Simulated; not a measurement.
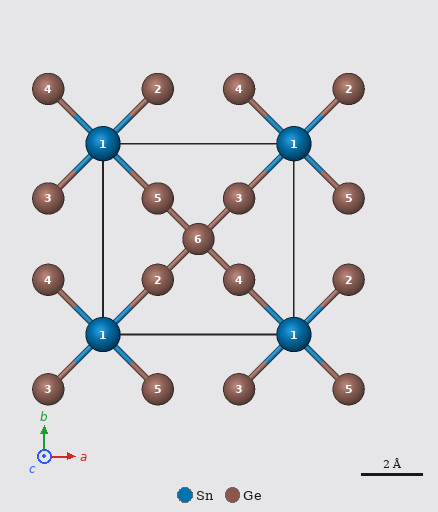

This is the input geometry for a relaxation of a crystal of SnGe$_{5}$ (a generated structure, set up in P4/mmm) (coarse preliminary run). A ball-and-stick model of the cell of the calculation, seen along the c axis.

These are results of DFT PBE, scalar-relativistic, plane waves, PAW, not measurements.

Input
```yaml
crystal:
  lattice:
    - [6.29062111, 0.0, 0.0]
    - [0.0, 6.29062111, 0.0]
    - [0.0, 0.0, 3.3982647]
  atoms:
    - { symbol: Sn, position: [0.0, 0.0, 0.5] }
    - { symbol: Ge, position: [0.28687833, 0.28687833, 0.5] }
    - { symbol: Ge, position: [0.71312167, 0.71312167, 0.5] }
    - { symbol: Ge, position: [0.71312167, 0.28687833, 0.5] }
    - { symbol: Ge, position: [0.28687833, 0.71312167, 0.5] }
    - { symbol: Ge, position: [0.5, 0.5, 0.5] }
basis:
  ecutwfc: 420
kpoints:
  mp_grid: { grid: [4, 4, 6] }
hamiltonian:
  xc: pbe
scf:
  occupations: { method: gaussian, width: 0.1 }
  lower_state_search: "off"
output:
  forces: true
  stress: true
  eigenvalues: true
relax:
  adjacent_minimum: "off"
  f_tol: 0.04
  max_steps: 70
  cell: { stress_tol: 0.4 }
```

Launched with:
```bash
dft run input.yaml --threads 1 --pin off --max-ram 2560MiB --backend cpu --events-out ev --progress --plain --runs-dir out
```

What does the optimiser find from here?

Answer. The largest moves relative to the cell, 0.28 Å, are those of Ge2, Ge3, Ge4 and Ge5. Ge3 goes along [1 1 0]. Sn stays in place. The drawn cell changes as follows: a = b 6.291 → 7.645 Å (+21.5 %), c 3.398 → 2.787 Å (−18.0 %); the volume changes by +21.1 %. Near-neighbour distances that change, for instance: Ge2–Ge6 1.896 → 2.580 Å, Ge2–Ge2 3.398 → 2.787 Å, Sn1–Sn1 3.398 → 2.787 Å, Sn1–Ge2 2.552 → 2.825 Å. The space group stays P4/mmm (No. 123). The energy falls by 12.506 eV per cell of the calculation in 9 accepted moves (12 points after the start). The largest force component goes from 8.3 to 0.0014 eV/Å. The pressure goes from 46.19 to −0.08 GPa. The line search rejected the trial step at point 7 of the run, counted from 0. At 2 points the geometry stayed and the basis and grid were re-selected for the new cell (energy shift of 0.213 eV per cell of the calculation at most each time).

History of the run:

```json
{"step": "0", "E − E(0), meV/atom": "0.00", "largest force component, eV/Å": "8.2945", "pressure, GPa": "46.19", "volume, Å³/atom": "22.413", "note": ""}
{"step": "1", "E − E(0), meV/atom": "-1300.17", "largest force component, eV/Å": "1.8543", "pressure, GPa": "18.44", "volume, Å³/atom": "24.562", "note": ""}
{"step": "2", "E − E(0), meV/atom": "-1681.49", "largest force component, eV/Å": "0.7244", "pressure, GPa": "8.72", "volume, Å³/atom": "25.967", "note": ""}
{"step": "3", "E − E(0), meV/atom": "-1847.31", "largest force component, eV/Å": "0.5501", "pressure, GPa": "3.86", "volume, Å³/atom": "26.507", "note": ""}
{"step": "4", "E − E(0), meV/atom": "-1980.29", "largest force component, eV/Å": "0.4366", "pressure, GPa": "1.26", "volume, Å³/atom": "26.232", "note": ""}
{"step": "5", "E − E(0), meV/atom": "-2036.72", "largest force component, eV/Å": "0.0798", "pressure, GPa": "0.89", "volume, Å³/atom": "25.505", "note": ""}
{"step": "6", "E − E(0), meV/atom": "-2037.32", "largest force component, eV/Å": "0.0534", "pressure, GPa": "0.71", "volume, Å³/atom": "25.524", "note": ""}
{"step": "7", "E − E(0), meV/atom": "-2036.69", "largest force component, eV/Å": "0.0494", "pressure, GPa": "-0.83", "volume, Å³/atom": "26.123", "note": "rejected"}
{"step": "8", "E − E(0), meV/atom": "-2038.06", "largest force component, eV/Å": "0.0049", "pressure, GPa": "-0.02", "volume, Å³/atom": "25.823", "note": ""}
{"step": "9", "E − E(0), meV/atom": "-2073.60", "largest force component, eV/Å": "0.0106", "pressure, GPa": "2.09", "volume, Å³/atom": "25.823", "note": "same geometry, new basis"}
{"step": "10", "E − E(0), meV/atom": "-2083.01", "largest force component, eV/Å": "0.0267", "pressure, GPa": "0.67", "volume, Å³/atom": "26.685", "note": ""}
{"step": "11", "E − E(0), meV/atom": "-2084.09", "largest force component, eV/Å": "0.0014", "pressure, GPa": "-0.06", "volume, Å³/atom": "27.148", "note": ""}
{"step": "12", "E − E(0), meV/atom": "-2084.31", "largest force component, eV/Å": "0.0014", "pressure, GPa": "-0.08", "volume, Å³/atom": "27.148", "note": "same geometry, new basis"}
```

The structure at the end:

```
CELL_PARAMETERS angstrom
7.64476 0.00000 0.00000
0.00000 7.64476 0.00000
0.00000 0.00000 2.78713
ATOMIC_POSITIONS crystal
Sn 0.00000 0.00000 0.50000
Ge 0.26134 0.26134 0.50000
Ge 0.73866 0.73866 0.50000
Ge 0.73866 0.26134 0.50000
Ge 0.26134 0.73866 0.50000
Ge 0.50000 0.50000 0.50000
```

After the run, drawn alike:

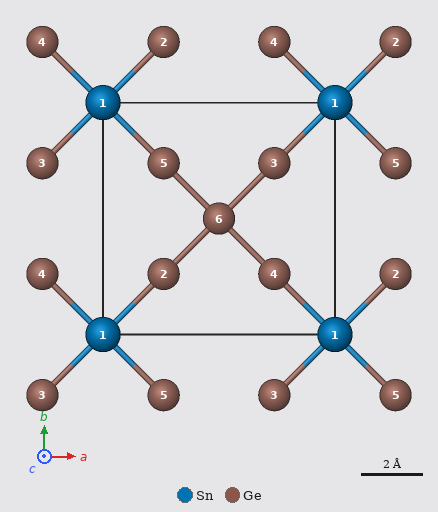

Cost: the PBE cell relaxation behind this (6 atoms in its input) needed 2.6 min of wall time on one thread of Intel Xeon Platinum 8259CL (Skylake/Cascade Lake), with a peak memory of 0.53 GiB. The host was shared, so the time is rough. The program was a development build.
